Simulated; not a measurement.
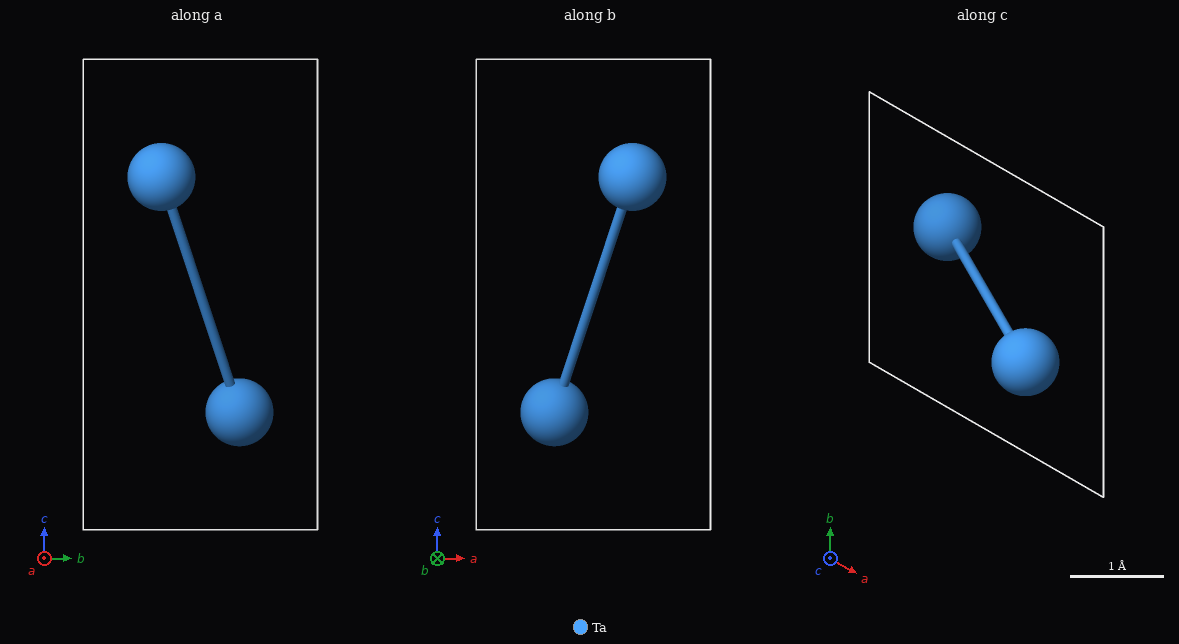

Crystal structure, ball-and-stick style, seen along the a axis, along the b axis and along the c axis. Lines trace the edges of the conventional unit cell.

Lattice parameters: a = 2.9186 Å, b = 2.9186 Å, c = 5.0796 Å, α = 90.000°, β = 90.000°, γ = 120.000°.

Q: Put the structure into a CIF with its space group and independent sites.

A:
```cif
data_structure
_symmetry_space_group_name_H-M 'P 63/m m c'
_symmetry_Int_Tables_number 194
_cell_length_a 2.9186
_cell_length_b 2.9186
_cell_length_c 5.0796
_cell_angle_alpha 90.000
_cell_angle_beta 90.000
_cell_angle_gamma 120.000
_cell_volume 37.47
loop_
_atom_site_label
_atom_site_type_symbol
_atom_site_symmetry_multiplicity
_atom_site_Wyckoff_symbol
_atom_site_fract_x
_atom_site_fract_y
_atom_site_fract_z
_atom_site_occupancy
Ta1 Ta 2 c 0.3333 0.6667 0.2500 1
```

It goes back to a structure type filled with this element by a generator (whether the element takes this form wasn't checked). The cell was then strained or its atoms displaced on purpose. An electronic-structure calculation with the program was run on it.

Timing: the run behind this (2 atoms in its input) took 2.5 s of wall time on one thread (processor not recorded). The program was a development build.
